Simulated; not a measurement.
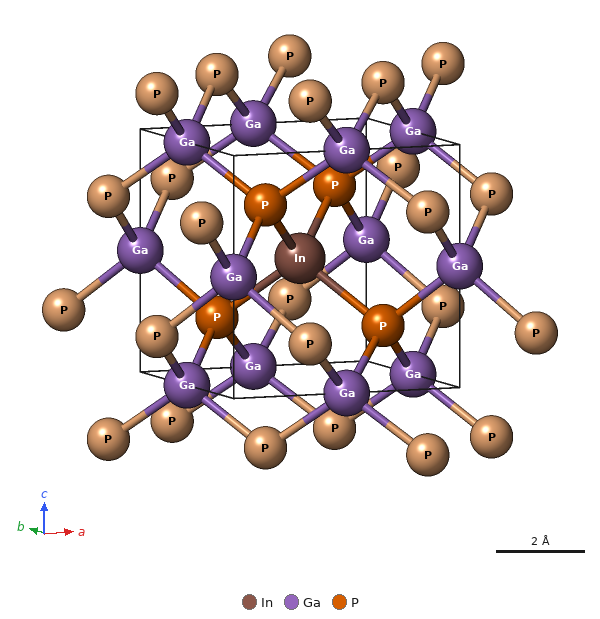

The structure (ball-and-stick view of the cell of the calculation, seen slightly off an axis; neighbours outside the cell are drawn fainter).

## Band-structure calculation, with input and output: InGa3P4

System: InGa3P4 (8 atoms in the cell).
Method: DFT PBE, scalar-relativistic, plane waves, PAW, no spin polarisation.

The structure was made by a generator, so it may or may not be a known phase. Figures and captions count atoms from 1; the log counts them from 0 in places.

Output
```
scf.n_extra_bands = 20 over 36 filled bands (N_el = 72.0): the run solves 56 bands
Engine: dft, aarch64-unknown-linux-gnu
Pseudopotentials: kind: paw
Pseudopotential: In, paw, valence charge 13, recommended cutoff 420 eV (normal), In.paw
Pseudopotential: Ga, paw, valence charge 13, recommended cutoff 420 eV (normal), Ga.paw
Pseudopotential: P, paw, valence charge 5, recommended cutoff 420 eV (normal), P.paw
Functional definition: PBE
  parameter kappa = 0.804
  parameter beta = 0.06672455060314922
  exchange = pbe_x(kappa = kappa, mu = beta*pi^2/3)
  correlation = pbe_c(beta = beta)
Crystal: 8 atoms, lattice volume = 177.589 Å³
Basis set: ecut = 420 eV, 3431 PW (Γ), exchange–correlation on 80×80×80 points (8 copies of the dense FFT grid, shifted against one another)
Bands: 56, of which v1, the nominal top of the filled ones, is band 36 counted from 1 (35 counted from 0)
Symmetry: 24 space group operations
Space group: P-43m (ITA 215), of the structure as read, at distance tolerance 5.6e-5 Å
k-points: 20 of 216 (time reversal used)
Non-local potential: In, projectors of the file, l = 0: 2, l = 1: 2, l = 2: 2, l = 3: 2
Non-local potential: Ga, projectors of the file, l = 0: 2, l = 1: 2, l = 2: 3, l = 3: 1
Non-local potential: P, projectors of the file, l = 0: 2, l = 1: 2, l = 2: 2
PAW form: soft (Blöchl's): semilocal exchange-correlation on the pseudo side does not see the compensation charge
PAW one-centre angular grid: In, 590 points (default); XC on 64 Gauss nodes
PAW one-centre angular grid: Ga, 590 points (default); XC on 64 Gauss nodes
PAW one-centre angular grid: P, 110 points (default); XC on 64 Gauss nodes
Initial density: superposition of atomic densities (neutral atoms: chi_scale 0, normalization atom), corrected by the library's trained network
Initial wavefunctions: pseudopotential atomic-orbital guess
Functional: x = pbe(κ = 0.804, μ = 0.2195149727645171), c = pbe(β = 0.06672455060314922)
SCF iter   1: F=—  HF=-19972.523936 eV  |F-HF|=—  |Δ(HF+E_count)|=         —  Δρ=1.52e-3  dr2=7.31e-3  ethr=1.77e-3  ⟨swp⟩=7.9  Hψ=5667  notcnv=0  defer=73
preconditioner: auto → Resta (q_TF=auto, 2.347 Å⁻¹)  ε∞=3.2  [insulator: Δε(μ)=1.040 eV  Ē_g=15.953 eV  σ=0.020 eV  W_gap=1.00  n_scr=32 (ndim 8)  ℏωp=23.6 eV  f_vac=0.019  D(μ)=0.00/eV (n_scr^D=0)  ε∞_Penn≈3.2]
SCF iter   2: F=—  HF=-19972.515650 eV  |F-HF|=—  |Δ(HF+E_count)|=   8.29e-3  Δρ=9.82e-4  dr2=1.73e-3  ethr=1.01e-5  ⟨swp⟩=2.9  Hψ=2245  notcnv=0  defer=286
SCF iter   3: F=—  HF=-19972.515478 eV  |F-HF|=—  |Δ(HF+E_count)|=   1.72e-4  Δρ=3.87e-4  dr2=4.42e-4  ethr=2.40e-6  ⟨swp⟩=2.8  Hψ=1534  notcnv=0  defer=286
SCF iter   4: F=—  HF=-19972.515635 eV  |F-HF|=—  |Δ(HF+E_count)|=   1.57e-4  Δρ=1.67e-4  dr2=6.30e-5  ethr=6.14e-7  ⟨swp⟩=2.0  Hψ=1250  notcnv=0  defer=286
SCF iter   5: F=—  HF=-19972.515676 eV  |F-HF|=—  |Δ(HF+E_count)|=   4.09e-5  Δρ=7.03e-5  dr2=9.81e-6  ethr=8.75e-8  ⟨swp⟩=2.0  Hψ=1250  notcnv=0  defer=286
SCF iter   6: F=—  HF=-19972.515693 eV  |F-HF|=—  |Δ(HF+E_count)|=   1.65e-5  Δρ=1.46e-5  dr2=4.02e-7  ethr=1.36e-8  ⟨swp⟩=2.0  Hψ=1550  notcnv=0  defer=286
SCF iter   7: F=-19972.515694 eV  HF=-19972.515693 eV  |F-HF|=1.31e-8  |Δ(HF+E_count)|=   9.86e-7  Δρ=2.09e-6  dr2=7.83e-9  ethr=1.39e-10  ⟨swp⟩=18.2  Hψ=9372  notcnv=0
SCF 1 converged in 7 iterations: F = -19972.515694 eV  dr2 = 7.83e-9
  greatest PAW one-centre occupation: 0.994 electrons in one spin orbital (limit 2), on the Ga atom at site 3 (counted from 0), in its partial waves of l = 2
NSCF: frozen V_eff on 86 k-points
NSCF: frozen V_eff on 35 k-points
SCF converged after 7 iterations
Free energy (F): -19972.515694 eV
Harris-Foulkes:  -19972.515693 eV  (|F-HF|=1.31e-8)
Internal energy: -19972.515694 eV  (E = F + TS)
E sigma→0 (E₀):  -19972.515694 eV
Fermi energy:    7.173179 eV
--- Per-component energies (eV) ---
  E_band       = -251.242697
  E_kinetic    = 868.166216
  E_local      = -8112.154212  (includes V_loc(G=0)·N_el)
  E_nonlocal   = 1778.132912
  E_hartree    = 3650.062585
  E_xc         = -666.657371
  E_vxc        = -513.946034  (∫ρ·V_xc dr)
  E_paw        = -12401.451724  (= ΣΔE_a)
  E_vpaw       = -1571.565237  (= ΣTr[D̂ρ^β])
  E_aug_tail   = -0.000265  (compensation charges beyond the density's cutoff)
  E_ewald      = -5088.613836
  E_smearing   = -0.000000  (= −TS)
  E_closure    = 0.000000  (closes the sum)
  Σ components = -19972.515694   (vs F -19972.515694, Δ=0.00e0)
--- Forces (eV/Å), atoms counted from 1 ---
  atom   1  In    -0.00000000     0.00000000    -0.00000000
  atom   2  Ga    -0.00000000    -0.00000000     0.00000000
  atom   3  Ga    -0.00000000     0.00000000    -0.00000000
  atom   4  Ga    -0.00000000    -0.00000000     0.00000000
  atom   5  P     -0.00138844    -0.00138844    -0.00138844
  atom   6  P     -0.00138844     0.00138844     0.00138844
  atom   7  P      0.00138844    -0.00138844     0.00138844
  atom   8  P      0.00138844     0.00138844    -0.00138844
  max |Σ_I F_I| component: 1.52e-16 eV/Å
--- Stress (GPa, compression-positive) ---
       -0.007112      -0.000000       0.000000
       -0.000000      -0.007112      -0.000000
       -0.000000      -0.000000      -0.007112
  P = ⅓ Tr σ = -0.0071 GPa (-0.071 kbar)
--- Band table (eV; the first three rows and the last of 20) ---
  k-point 0: bands = ["-7.9391", "-7.9391", "-7.9391", "-7.8508", "-7.8508", "-7.8508", "-7.8108", "-7.8108", "-7.8108", "-7.8051", "-7.8051", "-7.7999", "-7.7747", "-7.7635", "-7.7635", "-7.4120", "-7.4120", "-7.4120", "-7.2824", "-7.2824", "-5.3402", "-2.6793", "-2.6793", "-2.6793", "0.0726", "0.0726", "0.7975", "4.1048", "4.1048", "4.1048", "4.2373", "4.2373", "4.2373", "6.6504", "6.6504", "6.6504", "7.6956", "8.4168", "8.4168", "8.4168", "8.5627", "8.7048", "8.7048", "10.6275", "10.6275", "10.6275", "15.1733", "16.0643", "16.0643", "16.6226", "16.6226", "16.6226", "16.6389", "16.6389", "16.6389", "17.0035"]
  k-point 1: bands = ["-7.9357", "-7.9357", "-7.9347", "-7.8567", "-7.8493", "-7.8493", "-7.8151", "-7.8151", "-7.8117", "-7.8045", "-7.8025", "-7.7973", "-7.7762", "-7.7653", "-7.7633", "-7.4150", "-7.4150", "-7.4147", "-7.2825", "-7.2820", "-5.2292", "-3.0325", "-2.6602", "-2.6602", "0.1037", "0.3655", "1.0302", "3.9191", "3.9557", "3.9557", "3.9743", "4.3028", "4.3028", "5.7417", "6.3863", "6.3863", "8.3710", "8.4366", "8.8771", "8.8771", "9.0545", "9.1514", "9.1655", "10.3233", "11.0377", "11.0377", "15.0960", "15.5054", "15.5463", "15.5463", "15.6001", "15.8823", "15.9695", "15.9695", "16.2622", "16.4491"]
  k-point 2: bands = ["-7.9283", "-7.9283", "-7.9234", "-7.8707", "-7.8451", "-7.8451", "-7.8255", "-7.8255", "-7.8126", "-7.8034", "-7.7969", "-7.7913", "-7.7803", "-7.7701", "-7.7629", "-7.4208", "-7.4208", "-7.4199", "-7.2826", "-7.2811", "-4.9059", "-3.7131", "-2.6213", "-2.6213", "0.1704", "0.6544", "1.8904", "3.5105", "3.5898", "3.6399", "3.6399", "4.4536", "4.6055", "4.6055", "5.8016", "5.8016", "8.5265", "9.1437", "9.7609", "9.9664", "10.0479", "10.0479", "10.2412", "10.3104", "12.0054", "12.0054", "13.7692", "13.7692", "13.8143", "13.9250", "14.2022", "14.6138", "14.6138", "15.1938", "16.4781", "17.1342"]
  k-point 19: bands = ["-7.9224", "-7.9055", "-7.9055", "-7.9055", "-7.8434", "-7.8434", "-7.8434", "-7.8424", "-7.8424", "-7.7843", "-7.7843", "-7.7843", "-7.7738", "-7.7738", "-7.7738", "-7.4318", "-7.4318", "-7.4318", "-7.2762", "-7.2762", "-3.4867", "-3.4867", "-3.4867", "-3.4327", "0.3739", "0.3739", "0.3739", "0.6928", "5.3448", "5.3448", "5.5242", "5.5242", "5.5242", "5.8952", "5.8952", "5.8952", "8.0015", "8.0015", "8.0015", "8.5527", "11.1436", "11.1436", "11.1436", "11.4989", "11.4989", "11.4989", "11.6278", "11.6278", "14.3371", "14.6261", "14.6261", "14.6261", "16.6916", "16.6916", "16.6916", "17.1895"]
--- Löwdin populations: 8 sites ---
  site symbol       q [e]
     0     In     12.7101
     1     Ga     12.9347
     2     Ga     12.9347
     3     Ga     12.9347
     4      P      5.0735
     5      P      5.0735
     6      P      5.0735
     7      P      5.0735
  spilling = 0.002662 (of n_electrons = 72.000000)
--- Bader charges: 8 sites ---
  site symbol  charge [e]  shift [e]
     0     In      0.8617     0.0036
     1     Ga      0.8429     0.0007
     2     Ga      0.8429     0.0007
     3     Ga      0.8429     0.0007
     4      P     -0.8476     0.0004
     5      P     -0.8476     0.0004
     6      P     -0.8476     0.0004
     7      P     -0.8476     0.0004
  estimated error of the sums over rays = 2.6e-4 e
```

File populations.tsv
```
# site	symbol	l	j	q
# orbitals = lowdin
# n_electrons = 72.000000
# spilling = 0.002662
0	In	0_5S	-	1.032302
0	In	1_5P	-	1.700352
0	In	2_4D	-	9.977473
1	Ga	0_4S	-	1.104975
1	Ga	1_4P	-	1.843242
1	Ga	2_3D	-	9.986515
2	Ga	0_4S	-	1.104975
2	Ga	1_4P	-	1.843242
2	Ga	2_3D	-	9.986515
3	Ga	0_4S	-	1.104975
3	Ga	1_4P	-	1.843242
3	Ga	2_3D	-	9.986515
4	P	0_3S	-	1.370925
4	P	1_3P	-	3.702582
5	P	0_3S	-	1.370925
5	P	1_3P	-	3.702582
6	P	0_3S	-	1.370925
6	P	1_3P	-	3.702582
7	P	0_3S	-	1.370925
7	P	1_3P	-	3.702582
```

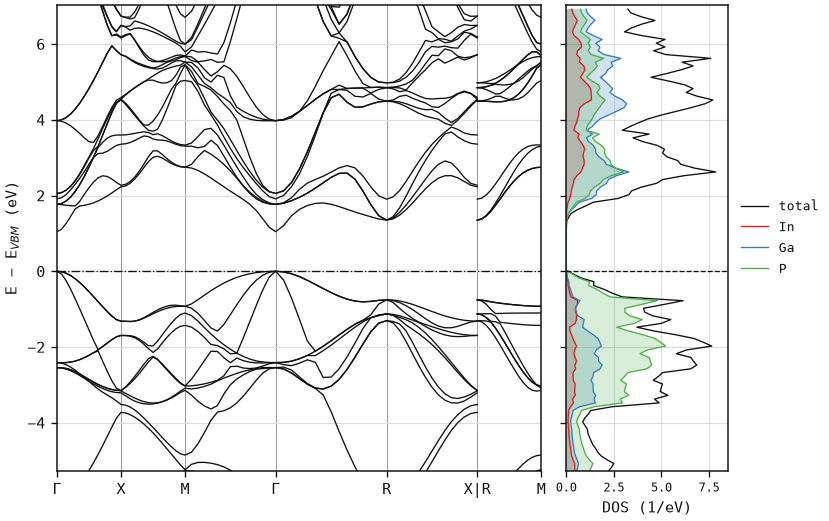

Band structure along Γ–X–M–Γ–R–X|R–M and density of states (projected on Löwdin-orthogonalised atomic shells), with energies from the valence-band top. There is a gap of 1.04 eV on this path, direct, at Γ.

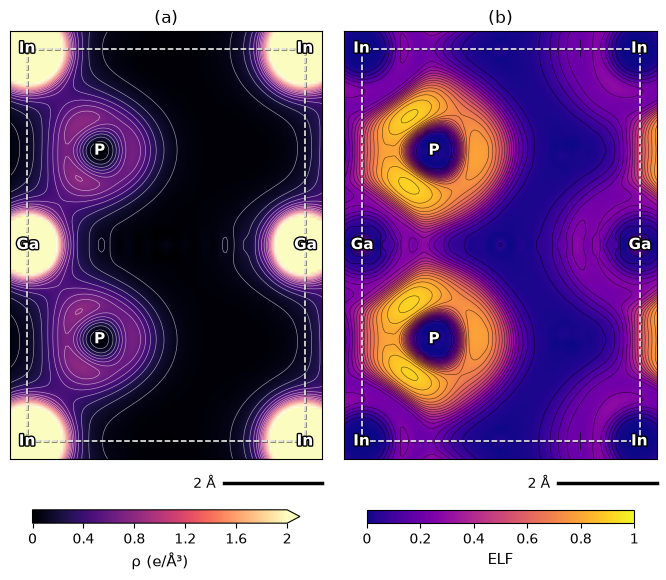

(a) valence charge density (pseudo); (b) ELF on the (101̄) plane of the conventional cell. The section cuts through In, Ga and P sites. Ga–P (2.40 Å): ρ at the midpoint is about 0.51 e/Å³; the ELF is about 0.75 at the midpoint. In–P (2.53 Å): the density is about 0.47 e/Å³ at the midpoint; the ELF is about 0.55 at the midpoint. The density dies away to nearly zero in the voids. The plotted fields are those of the smooth pseudo-waves, so they aren't physical inside the PAW spheres.

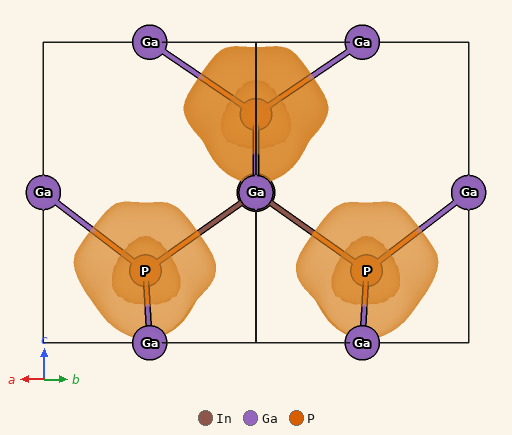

Isosurface of the ELF at 0.65 (orange), seen along [110]. Only the valence region is drawn (cores and ρ < 0.01 e/Å³ removed). Sticks mark near contacts. The outline is the cell set on symmetry axes. Profiles from the grid: Ga–P (2.40 Å): the ELF is about 0.75 at the midpoint. In–P (2.53 Å): the ELF is about 0.55 at the midpoint.

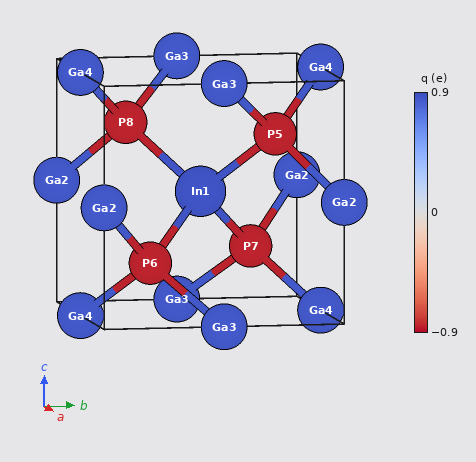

Bader charges, as the colour of each atom (ball-and-stick view of the cell of the calculation, seen slightly off an axis; atoms are numbered from 1 in the order of the input). By element: In +0.86, Ga +0.84 and P −0.85 e.

This output came from the following input.

Input file
```yaml
crystal:
  lattice:
    - [5.620898, 0.0, 0.0]
    - [0.0, 5.620898, 0.0]
    - [0.0, 0.0, 5.620898]
  atoms:
    - { symbol: In, position: [0.5, 0.5, 0.5] }
    - { symbol: Ga, position: [0.0, 0.0, 0.5] }
    - { symbol: Ga, position: [0.0, 0.5, 0.0] }
    - { symbol: Ga, position: [0.5, 0.0, 0.0] }
    - { symbol: P, position: [0.760013, 0.760013, 0.760013] }
    - { symbol: P, position: [0.760013, 0.239987, 0.239987] }
    - { symbol: P, position: [0.239987, 0.760013, 0.239987] }
    - { symbol: P, position: [0.239987, 0.239987, 0.760013] }
basis:
  ecutwfc: 420
kpoints:
  mp_grid: { grid: [6, 6, 6] }
  band_path:
    path:
      - [[0.0, 0.0, 0.0], [0.0, 0.5, 0.0], [0.5, 0.5, 0.0], [0.0, 0.0, 0.0], [0.5, 0.5, 0.5], [0.0, 0.5, 0.0]]
      - [[0.5, 0.5, 0.5], [0.5, 0.5, 0.0]]
    npoints: 14
hamiltonian:
  xc: pbe
scf:
  occupations: { method: gaussian, width: 0.02 }
  n_extra_bands: 20
output:
  forces: true
  stress: true
  eigenvalues: true
  populations: true
  dos: { projected: true, de: 0.02, nscf_kmesh: { grid: [9, 9, 9] } }
  bader: true
  write_density: true
  write_potential: true
  elf: true
  volumetric_format: npy
```

Launch command:
```bash
dft run input.yaml --threads 4 --pin off --max-ram 8192MiB --backend cpu --events-out ev --progress --plain --runs-dir out
```

Summary

```tsv
quantity	value
outcome	converged
space group (tolerance 0.01 Å)	P-43m (215)
electrons treated	72
free energy	−19972.5157 eV
Fermi energy	7.173 eV
gap on the k-point mesh	1.05 eV
gap on the band path	1.05 eV
pressure	−0.01 GPa
largest force (length of the vector)	0.002 eV/Å
hardware	4 threads of Arm Neoverse V2, 24 GiB of memory available, shared host
wall time	52 s (CPU time 3.4 min)
peak memory	0.84 GiB
```
